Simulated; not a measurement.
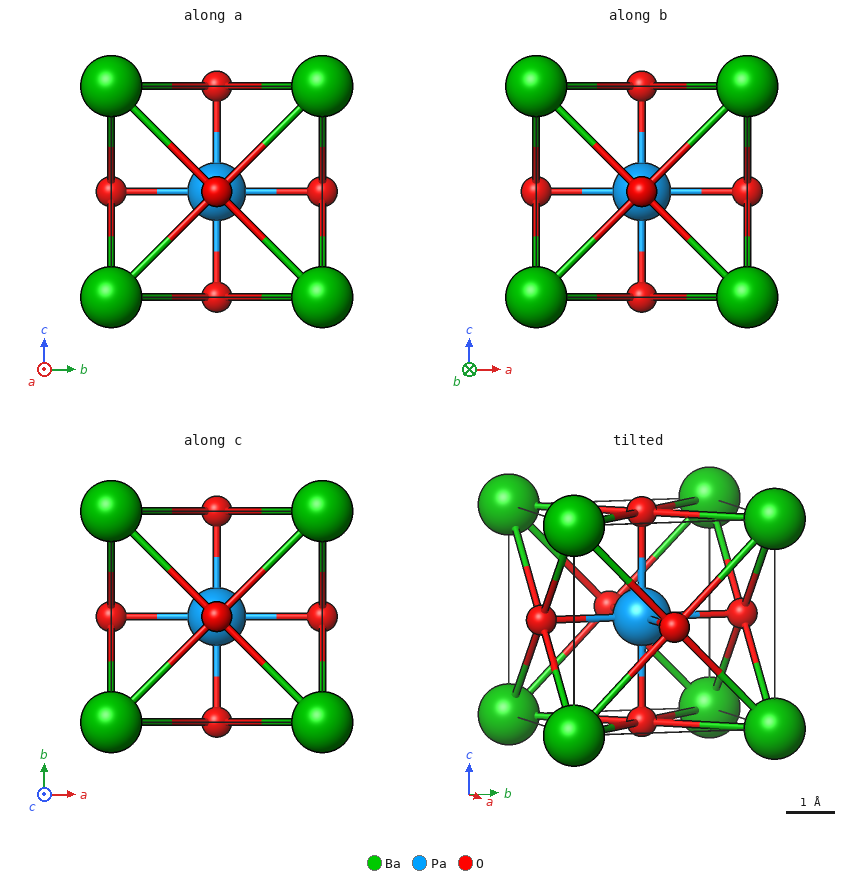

A ball-and-stick rendering, viewed along the a axis, along the b axis, along the c axis and slightly off an axis. Thin lines show the conventional unit cell, with boundary atoms drawn in all their periodic places.

Lattice parameters: a = 4.4789 Å, b = 4.4789 Å, c = 4.4789 Å, α = 90.000°, β = 90.000°, γ = 90.000°.

**Set out the cell and atoms as a CIF with its space group and independent sites.**

```cif
data_structure
_symmetry_space_group_name_H-M 'P m -3 m'
_symmetry_Int_Tables_number 221
_cell_length_a 4.4789
_cell_length_b 4.4789
_cell_length_c 4.4789
_cell_angle_alpha 90.000
_cell_angle_beta 90.000
_cell_angle_gamma 90.000
_cell_volume 89.85
loop_
_atom_site_label
_atom_site_type_symbol
_atom_site_symmetry_multiplicity
_atom_site_Wyckoff_symbol
_atom_site_fract_x
_atom_site_fract_y
_atom_site_fract_z
_atom_site_occupancy
Ba1 Ba 1 a 0.0000 0.0000 0.0000 1
Pa1 Pa 1 b 0.5000 0.5000 0.5000 1
O1 O 3 c 0.0000 0.5000 0.5000 1
```

The structure was taken from a structure type filled with these elements by a generator (whether the compound takes this form wasn't checked). The cell was then strained or its atoms displaced on purpose. A calculation with the program used it as input.

At this level of theory the cell isn't at rest (compressed, at 5 GPa), so its distances can differ from those at equilibrium, the more so the softer the solid.

Time and hardware: the PBE+U single point behind this (5 atoms in its input) took 11 s on 4 threads (processor not recorded). Launch command: `dft run input.yaml --threads 4 --pin off --max-ram 6144MiB --backend cpu --events-out ev --progress --plain --runs-dir out`. The program was a development build.
